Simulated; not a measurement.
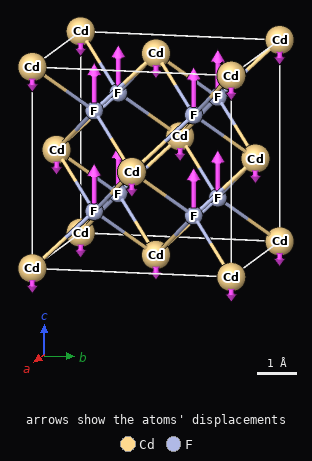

Normal modes of solid CdF₂ (a generated structure) at a fixed volume, at the zone centre. The optical levels lie at 218 (×3), 303 (×3) cm⁻¹. One mode is drawn. The pink arrows are the displacements of the atoms (eigenvector over the root of the mass), of arbitrary overall length and sign. The picture is a ball-and-stick view of the conventional cell (4 times the calculation's cell), seen slightly off an axis. Lengths and directions refer to the drawn axes.

All numbers below come from DFT LDA, scalar-relativistic, plane waves, PAW. Settings: plane-wave cutoff 420 eV; k-point mesh 8 × 8 × 8; occupations fixed; no spin polarisation.

Frequencies are those without the non-analytic (LO–TO) term.

> Which of these frequencies is the drawn mode's?

The level at 218 cm⁻¹. This is the T₁u mode (triply degenerate; one member of the set is drawn), the lowest optical level, infrared-active by symmetry. The F sublattice moves against the Cd sublattice, along c; the kinetic energy is shared as F 75 %, Cd 25 %. Its infrared intensity is 15 (D/Å)²/amu for the set. The value is the transverse one; the longitudinal partner lies at 376 cm⁻¹.

The LDA phonon run behind this needed 8.8 min (wall time) on one thread of Intel Xeon at 2.5 GHz (Skylake/Cascade Lake), with a peak memory of 1.1 GiB. Command: `dft run input.yaml --threads 1 --pin off --max-ram 2560MiB --backend cpu --events-out ev --progress --plain --runs-dir out`. The host was shared, and the program was a development build.
